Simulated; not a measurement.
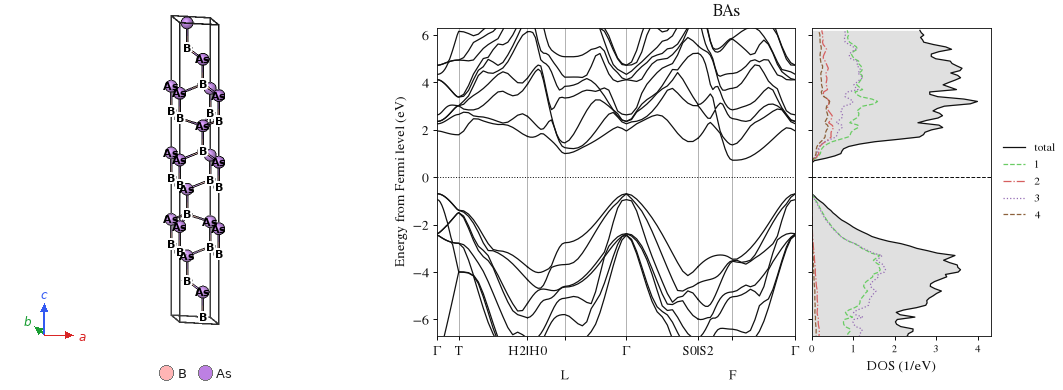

Band structure and density of states, beside the structure. Energies are counted from the Fermi level. The partial curves are projected on Löwdin-orthogonalised atomic shells.

The material is BAs, space group R3m (No. 160), 6 atoms in the cell.

Level of theory: DFT r2SCAN, scalar-relativistic, plane waves, PAW, no spin polarisation, 12×12×12 k mesh, 500 eV cutoff, Gaussian smearing of 0.02 eV.

### The numbered curves are projections. Which is which? The candidates: As 4p, As 4s, B 2p, B 2s.

1 is B 2p; 2 is B 2s; 3 is As 4p; 4 is As 4s.

### What does the band structure say about the gap?

A semiconductor. The gap along this path is 1.42 eV and indirect, from the valence-band top at Γ to the conduction-band bottom at F; the smallest direct gap is 2.65 eV, at Γ.

The structure is an invented one, so it need not be a known or stable phase.

Cost: the r2SCAN single point behind this (6 atoms in its input) took 2.4 min (wall time) on 4 threads of Arm Neoverse V1, with a peak memory of 1.7 GiB. The host was shared, so the time is rough. The program was a development build.
